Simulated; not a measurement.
Density-of-states calculation of BeZn11O12 (part 1 of 2)

BeZn11O12 (Cm, 24 atoms in the cell), computed with DFT PBE, scalar-relativistic, plane waves, PAW, no spin polarisation.

The structure was built on a prototype by a generator; it need not be a known phase. It belongs to a series of runs on one base structure; here: elements placed on the wurtzite lattice with unlike neighbours, relaxed.

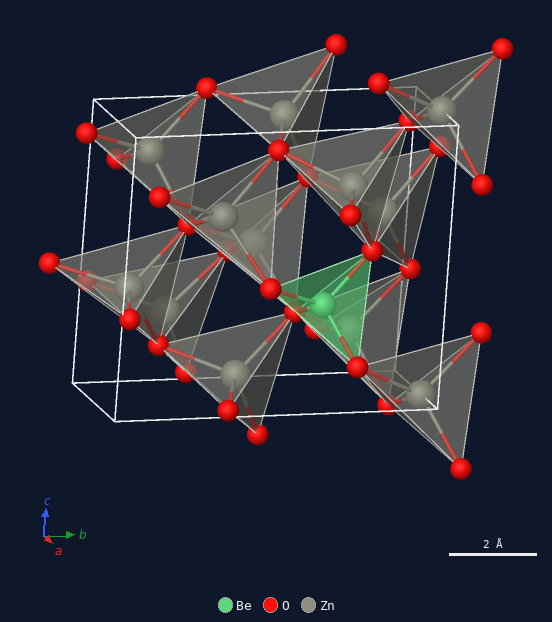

*The structure as given in the input (polyhedral view of the cell of the calculation, seen slightly off an axis; polyhedra are completed across the faces of the cell). An atom can appear more than once, as a periodic image.*

## Summary

| quantity | value |
| --- | --- |
| outcome | converged |
| space group (tolerance 0.01 Å) | Cm (8) |
| electrons treated | 206 |
| free energy | −43418.0130 eV |
| Fermi energy | 7.281 eV |
| gap on the k-point mesh | 1.00 eV |
| pressure | 0.02 GPa |
| largest force (length of the vector) | 0.017 eV/Å |
| hardware | 4 threads of Arm Neoverse V2, 24 GiB of memory available, shared host |
| wall time | 36 s (CPU time 2.4 min) |
| peak memory | 1.3 GiB |

## Input
```yaml
crystal:
  lattice:
    - [4.83217, 2.789808, -0.001576]
    - [-0.007815, 5.590203, 5.2247]
    - [4.837449, -2.8019, 5.224732]
  atoms:
    - { symbol: Be, position: [0.668427952, 0.66803588, 0.3362399426] }
    - { symbol: O, position: [0.9800296262, 0.3526039389, 0.0208067316] }
    - { symbol: O, position: [0.9805219769, 0.6875516883, 0.6936927399] }
    - { symbol: O, position: [0.9805211843, 0.0254945337, 0.3557537978] }
    - { symbol: O, position: [0.4730816673, 0.5210704198, 0.8606870306] }
    - { symbol: O, position: [0.5042446417, 0.8300729289, 0.4982717348] }
    - { symbol: O, position: [0.4730788964, 0.1924886988, 0.1892726937] }
    - { symbol: O, position: [0.8682791005, 0.471919569, 0.4285022964] }
    - { symbol: O, position: [0.8682849402, 0.7603072233, 0.1401125615] }
    - { symbol: O, position: [0.8909840631, 0.1023070269, 0.7704993162] }
    - { symbol: O, position: [0.4324485011, 0.6141036918, 0.2822969467] }
    - { symbol: O, position: [0.3924933612, 0.931020847, 0.9366764161] }
    - { symbol: O, position: [0.3924879853, 0.2684849459, 0.5992171601] }
    - { symbol: Zn, position: [0.1661398454, 0.1646548499, 0.8328552416] }
    - { symbol: Zn, position: [0.1704644318, 0.5050307841, 0.4941997932] }
    - { symbol: Zn, position: [0.170465184, 0.8259932268, 0.1732363133] }
    - { symbol: Zn, position: [0.6641389726, 0.3373905986, 0.6608607836] }
    - { symbol: Zn, position: [0.6641380919, 0.9926659407, 0.0055872607] }
    - { symbol: Zn, position: [0.0725320277, 0.2609832059, 0.2550726159] }
    - { symbol: Zn, position: [0.0725066744, 0.5868947325, 0.9291780393] }
    - { symbol: Zn, position: [0.0979833739, 0.9109129351, 0.5791069318] }
    - { symbol: Zn, position: [0.5828863401, 0.4220933287, 0.0902675064] }
    - { symbol: Zn, position: [0.5876191335, 0.7448526693, 0.7401311859] }
    - { symbol: Zn, position: [0.5876381624, 0.071948543, 0.4130324593] }
basis:
  ecutwfc: 420
kpoints:
  mp_grid: { grid: [5, 3, 3] }
hamiltonian:
  xc: pbe
scf:
  occupations: { method: gaussian, width: 0.02 }
  n_extra_bands: 12
output:
  forces: true
  stress: true
  eigenvalues: true
  populations: true
  dos:
    method: { smearing: { sigma: 0.1, scheme: gaussian } }
    projected: true
    de: 0.02
  write_density: true
  write_potential: true
  elf: true
  volumetric_format: npy
```

Run as:
```bash
dft run input.yaml --threads 4 --pin off --max-ram 9216MiB --backend cpu --events-out ev --progress --plain --runs-dir out
```

## What the program printed
```
scf.n_extra_bands = 12 over 103 filled bands (N_el = 206.0): the run solves 115 bands
Engine: dft, aarch64-unknown-linux-gnu
Pseudopotentials: kind: paw
Pseudopotential: Be, paw, valence charge 2, recommended cutoff 420 eV (normal), Be.paw
Pseudopotential: O, paw, valence charge 6, recommended cutoff 420 eV (normal), O.paw
Pseudopotential: Zn, paw, valence charge 12, recommended cutoff 420 eV (normal), Zn.paw
Functional definition: PBE
  parameter kappa = 0.804
  parameter beta = 0.06672455060314922
  exchange = pbe_x(kappa = kappa, mu = beta*pi^2/3)
  correlation = pbe_c(beta = beta)
Crystal: 24 atoms, lattice volume = 282.540 Å³
Basis set: ecut = 420 eV, 5549 PW (Γ), exchange–correlation on 80×108×108 points (8 copies of the dense FFT grid, shifted against one another)
Bands: 115, of which v1, the nominal top of the filled ones, is band 103 counted from 1 (102 counted from 0)
Symmetry: 1 space group operations
Space group: P1 (ITA 1), of the structure as read, at distance tolerance 6.6e-5 Å
k-points: 23 of 45 (time reversal used)
Non-local potential: Be, projectors of the file, l = 0: 2, l = 1: 2, l = 2: 1
Non-local potential: O, projectors of the file, l = 0: 2, l = 1: 2, l = 2: 1
Non-local potential: Zn, projectors of the file, l = 0: 2, l = 1: 2, l = 2: 3, l = 3: 1
PAW form: soft (Blöchl's): semilocal exchange-correlation on the pseudo side does not see the compensation charge
PAW one-centre angular grid: Be, 110 points (default); XC on 64 Gauss nodes
PAW one-centre angular grid: O, 110 points (default); XC on 64 Gauss nodes
PAW one-centre angular grid: Zn, 590 points (default); XC on 64 Gauss nodes
Initial density: superposition of atomic densities (neutral atoms: chi_scale 0, normalization atom), corrected by the library's trained network
Initial wavefunctions: pseudopotential atomic-orbital guess
Functional: x = pbe(κ = 0.804, μ = 0.2195149727645171), c = pbe(β = 0.06672455060314922)
SCF iter   1: F=—  HF=-43418.003795 eV  |F-HF|=—  |Δ(HF+E_count)|=         —  Δρ=1.03e-3  dr2=2.78e-3  ethr=1.77e-3  ⟨swp⟩=6.0  Hψ=9600  notcnv=0  defer=4
preconditioner: auto → Resta (q_TF=auto, 2.588 Å⁻¹)  ε∞=9.2  [insulator: Δε(μ)=1.002 eV  Ē_g=11.099 eV  σ=0.020 eV  W_gap=1.00  n_scr=84 (ndim 8)  ℏωp=31.7 eV  f_vac=0.030  D(μ)=0.00/eV (n_scr^D=0)  ε∞_Penn≈9.2]
SCF iter   2: F=—  HF=-43418.012294 eV  |F-HF|=—  |Δ(HF+E_count)|=   8.50e-3  Δρ=5.96e-4  dr2=7.87e-4  ethr=1.35e-6  ⟨swp⟩=2.9  Hψ=5686  notcnv=0  defer=101
SCF iter   3: F=—  HF=-43418.012698 eV  |F-HF|=—  |Δ(HF+E_count)|=   4.04e-4  Δρ=2.98e-4  dr2=3.24e-4  ethr=3.82e-7  ⟨swp⟩=2.0  Hψ=4544  notcnv=0  defer=101
SCF iter   4: F=—  HF=-43418.012829 eV  |F-HF|=—  |Δ(HF+E_count)|=   1.30e-4  Δρ=1.00e-4  dr2=5.57e-5  ethr=1.57e-7  ⟨swp⟩=2.0  Hψ=4599  notcnv=0  defer=101
SCF iter   5: F=—  HF=-43418.013042 eV  |F-HF|=—  |Δ(HF+E_count)|=   2.13e-4  Δρ=6.04e-5  dr2=1.25e-5  ethr=2.70e-8  ⟨swp⟩=2.0  Hψ=4612  notcnv=0  defer=101
SCF iter   6: F=—  HF=-43418.013041 eV  |F-HF|=—  |Δ(HF+E_count)|=   8.69e-7  Δρ=2.85e-5  dr2=3.43e-6  ethr=6.08e-9  ⟨swp⟩=2.0  Hψ=4605  notcnv=0  defer=101
SCF iter   7: F=—  HF=-43418.013041 eV  |F-HF|=—  |Δ(HF+E_count)|=   5.08e-7  Δρ=9.11e-6  dr2=2.89e-7  ethr=1.66e-9  ⟨swp⟩=2.0  Hψ=4604  notcnv=0  defer=101
SCF iter   8: F=-43418.013041 eV  HF=-43418.013042 eV  |F-HF|=4.24e-8  |Δ(HF+E_count)|=   7.78e-8  Δρ=6.04e-6  dr2=7.58e-8  ethr=4.85e-11  ⟨swp⟩=12.9  Hψ=19083  notcnv=0
SCF 1 converged in 8 iterations: F = -43418.013041 eV  dr2 = 7.58e-8
  greatest PAW one-centre occupation: 0.987 electrons in one spin orbital (limit 2), on the Zn atom at site 20 (counted from 0), in its partial waves of l = 2
SCF converged after 8 iterations
Free energy (F): -43418.013041 eV
Harris-Foulkes:  -43418.013042 eV  (|F-HF|=4.24e-8)
Internal energy: -43418.013041 eV  (E = F + TS)
E sigma→0 (E₀):  -43418.013041 eV
Fermi energy:    7.281358 eV
--- Per-component energies (eV) ---
  E_band       = 298.457274
  E_kinetic    = 3553.270187
  E_local      = -22660.209971  (includes V_loc(G=0)·N_el)
  E_nonlocal   = 7395.738808
  E_hartree    = 9295.484672
  E_xc         = -2400.533877
  E_vxc        = -1705.445305  (∫ρ·V_xc dr)
  E_paw        = -22111.035413  (= ΣΔE_a)
  E_vpaw       = -4875.882654  (= ΣTr[D̂ρ^β])
  E_aug_tail   = 0.025311  (compensation charges beyond the density's cutoff)
  E_ewald      = -16490.752758
  E_smearing   = -0.000000  (= −TS)
  E_closure    = 0.000000  (closes the sum)
  Σ components = -43418.013041   (vs F -43418.013041, Δ=0.00e0)
--- Forces (eV/Å), atoms counted from 1 ---
  atom   1  Be    -0.01462957    -0.00811453    -0.00459622
  atom   2  O     -0.00193377    -0.00060471    -0.00063754
  atom   3  O     -0.00094895     0.00098518    -0.00268604
  atom   4  O      0.00063501    -0.00064975    -0.00298909
  atom   5  O     -0.00328243     0.00083749    -0.00119187
  atom   6  O      0.00520224     0.00355914    -0.00801662
  atom   7  O     -0.00074271    -0.00195246    -0.00144463
  atom   8  O      0.00768660     0.00237580     0.00333920
  atom   9  O      0.00574425     0.00516424     0.00379960
  atom  10  O      0.00115127     0.00049661     0.00572646
  atom  11  O      0.00044436    -0.00005439     0.00239421
  atom  12  O      0.00457308    -0.00706030     0.00549438
  atom  13  O     -0.00340721     0.00712849     0.00511604
  atom  14  Zn    -0.00053399    -0.00014280     0.00004364
  atom  15  Zn     0.00186634     0.00059410    -0.00026787
  atom  16  Zn     0.00126707     0.00200906    -0.00016995
  atom  17  Zn     0.00242755    -0.00098777    -0.00137881
  atom  18  Zn     0.00035986     0.00267764    -0.00137653
  atom  19  Zn    -0.00171233     0.00087600     0.00163034
  atom  20  Zn     0.00085506    -0.00221621     0.00080113
  atom  21  Zn    -0.00087839    -0.00058982     0.00054800
  atom  22  Zn     0.00284281     0.00080244     0.00076219
  atom  23  Zn    -0.00446883    -0.00017581    -0.00259381
  atom  24  Zn    -0.00251544    -0.00495686    -0.00235358
  max |Σ_I F_I| component: 4.74e-5 eV/Å
--- Stress (GPa, compression-positive) ---
        0.040915       0.003808       0.015036
        0.003808       0.033936       0.008346
        0.015037       0.008342      -0.023672
  P = ⅓ Tr σ = 0.0171 GPa (0.171 kbar)
--- Band table (eV; the first three rows and the last of 23) ---
  k-point 0: bands = ["-11.1090", "-10.5513", "-10.4509", "-10.4385", "-10.3841", "-10.3454", "-10.2704", "-10.2368", "-10.2155", "-10.2119", "-10.1628", "-10.1547", "0.8210", "0.9149", "0.9351", "0.9590", "0.9783", "0.9970", "1.2308", "1.2340", "1.2438", "1.3069", "1.3244", "1.3527", "1.3992", "1.4551", "1.4612", "1.4752", "1.4961", "1.5314", "1.5646", "1.5837", "1.6087", "1.6316", "1.6442", "1.7187", "1.7359", "1.7495", "1.8311", "1.8836", "1.9115", "1.9848", "2.0042", "2.0370", "2.2142", "2.2161", "2.2304", "2.2314", "2.3281", "2.3302", "2.3462", "2.3631", "2.3827", "2.3839", "2.4076", "2.4115", "2.4339", "2.4537", "2.4730", "2.4964", "2.5213", "2.5256", "2.5313", "2.5412", "2.5495", "2.5717", "2.6071", "2.7155", "2.8722", "2.9173", "3.1260", "3.1584", "3.1931", "3.2298", "3.2489", "3.5157", "3.8751", "3.8816", "4.1432", "4.1787", "4.6253", "4.7263", "4.7856", "4.9019", "4.9862", "5.0261", "5.2578", "5.2832", "5.3547", "5.4737", "5.4740", "5.5089", "5.5441", "5.5752", "5.5826", "5.6515", "5.7320", "5.7959", "6.0447", "6.0590", "6.6876", "6.7782", "6.7810", "7.7817", "11.7747", "11.7795", "12.0672", "12.1207", "12.2608", "12.5096", "12.7500", "14.0274", "14.3102", "14.3587", "14.5338"]
```
